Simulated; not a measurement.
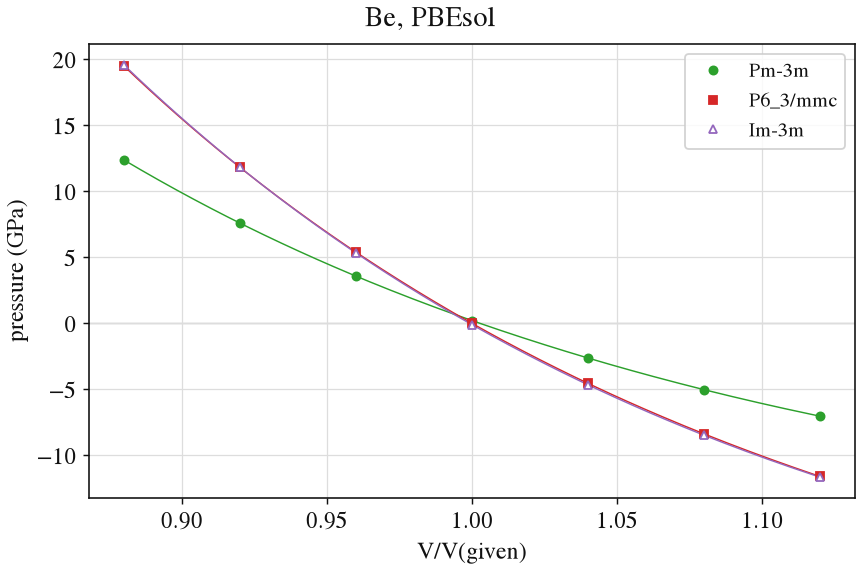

Caption: Pressure against V/V(given), with one curve for each structure, for Be.

Settings that differ: Pm-3m: k mesh 16×16×16; P6_3/mmc: k mesh 18×18×5; Im-3m: k mesh 20×20×20; V(given) differs: Pm-3m 10.15 Å³/atom, P6_3/mmc 7.83 Å³/atom, Im-3m 7.75 Å³/atom.

The fitted equilibrium volumes, smallest first, are Im-3m 7.74, P6_3/mmc 7.83, Pm-3m 10.17 Å³/atom. The fitted bulk moduli, smallest first, are Pm-3m 77, P6_3/mmc 124, Im-3m 126 GPa. For Pm-3m, the pressure falls from 12.39 GPa at V/V(given) 0.88 to −7.04 GPa at 1.12, and changes sign near 1.00. For P6_3/mmc, the pressure falls from 19.52 GPa at V/V(given) 0.88 to −11.61 GPa at 1.12, and changes sign near 1.00. For Im-3m, the pressure falls from 19.60 GPa at V/V(given) 0.88 to −11.66 GPa at 1.12, and changes sign near 1.00.

Method: plane-wave DFT, scalar-relativistic PAW made under PBE with cores redone for the functional, no dispersion; the given relaxed cell is scaled uniformly, energy at zero smearing counts from the unscaled cell, pressure at the given Fermi-Dirac smearing is positive in compression. Level: PBEsol, no spin polarisation.

- wave cutoff: 420 eV
- smearing width: 0.1 eV

One of the inputs:
```
crystal:
  lattice:
    - [2.2168351762, 0.0, 0.0]
    - [-1.1084175881, 1.9198355786, 0.0]
    - [0.0, 0.0, 7.063160005]
  atoms:
    - { symbol: Be, position: [0.0, 0.0, 1.0] }
    - { symbol: Be, position: [0.0, 0.0, 0.5] }
    - { symbol: Be, position: [0.3333333333, 0.6666666667, 0.25] }
    - { symbol: Be, position: [0.6666666667, 0.3333333333, 0.75] }
hamiltonian:
  xc: pbesol
  pseudopotentials:
    kind: paw
    paw:
      Be: "pseudopotentials/Be.paw"
basis:
  ecutwfc: 420
  fft_grid_basis: typed
kpoints:
  mp_grid: { grid: [18, 18, 5], shift: [0, 0, 0] }
magnetization:
  spin_polarized: false
scf:
  occupations: { method: fermi_dirac, width: 0.1 }
  lower_state_search: "off"
output:
  stress: true
```

Time and hardware: 21 timed runs behind this (PBEsol equation of state) took 0.27 to 1.9 s of wall time each (median 0.82 s), on 2 threads of various Intel Xeon processors. The hosts were shared, and the program was a development build.
